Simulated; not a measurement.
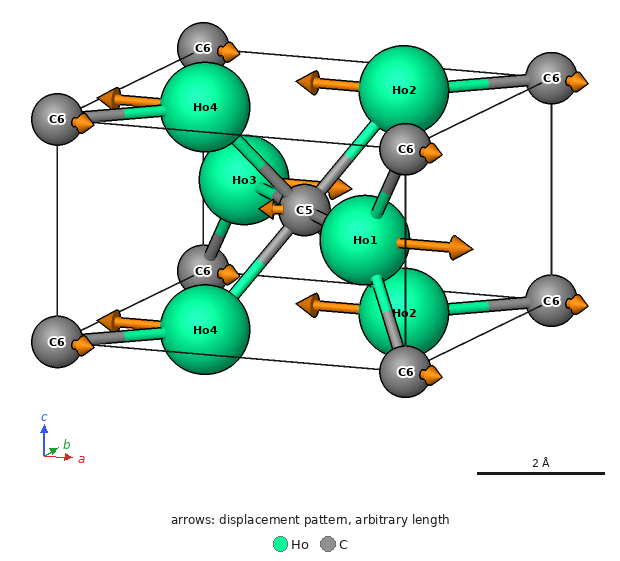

One vibrational mode of solid Ho$_{2}$C (a generated structure) at the zone centre. The orange arrows give the relative displacements of the atoms. The picture is a ball-and-stick view of the cell of the calculation, seen slightly off an axis.

Theory: DFT PBE, scalar-relativistic, plane waves, PAW; 4f electrons in the core of a trivalent norm-conserving potential.

The input:
```yaml
crystal:
  lattice:
    - [5.9683879493, 0.0, 0.0]
    - [0.0, 5.9683879493, 0.0]
    - [0.0, 0.0, 3.5936444069]
  atoms:
    - { symbol: Ho, position: [0.7987923, 0.2012077, 0.5] }
    - { symbol: Ho, position: [0.7012077, 0.7012077, 0.0] }
    - { symbol: Ho, position: [0.2012077, 0.7987923, 0.5] }
    - { symbol: Ho, position: [0.2987923, 0.2987923, 0.0] }
    - { symbol: C, position: [0.5, 0.5, 0.5] }
    - { symbol: C, position: [0.0, 0.0, 0.0] }
basis:
  ecutwfc: 690
kpoints:
  mp_grid: { grid: [6, 6, 10] }
hamiltonian:
  xc: pbe
  pseudopotentials:
    kind: paw
    paw: { Ho: "pseudopotentials/pbe/nc/lanthanide_3plus/Ho.nc.paw" }
scf:
  occupations: { method: fermi_dirac, width: 0.15 }
output:
  eigenvalues: true
phonons:
  method: dfpt
  eigenvectors: true
  qmesh: [1, 1, 2]
  temperatures: { t_max: 1000, t_step: 100 }
  qpath:
    path:
      - [[0.0, 0.0, 0.0], [0.0, 0.5, 0.0], [0.5, 0.5, 0.0], [0.0, 0.0, 0.0], [0.0, 0.0, 0.5], [0.0, 0.5, 0.5], [0.5, 0.5, 0.5], [0.0, 0.0, 0.5]]
      - [[0.0, 0.5, 0.0], [0.0, 0.5, 0.5]]
      - [[0.5, 0.5, 0.0], [0.5, 0.5, 0.5]]
    npoints: 8
```

Launched with:
```bash
dft run input.yaml --threads 1 --pin off --max-ram 2560MiB --backend cpu --events-out ev --progress --plain --runs-dir out
```

The frequencies depend somewhat on the k-mesh and the smearing.

Question: Give the symmetry, activity and frequency of this mode.

Answer: This is the E_u mode (doubly degenerate; one member of the set is drawn) at 119 cm⁻¹, optical level 5 of 11, counted from below, infrared-active by symmetry. The crystal is a metal, so free carriers screen the infrared response.

Timing: the PBE phonon run behind this took 27 min (wall time) on one thread of Arm Neoverse V2, with a peak memory of 2 GiB. The host was shared with other jobs. The program was a development build.
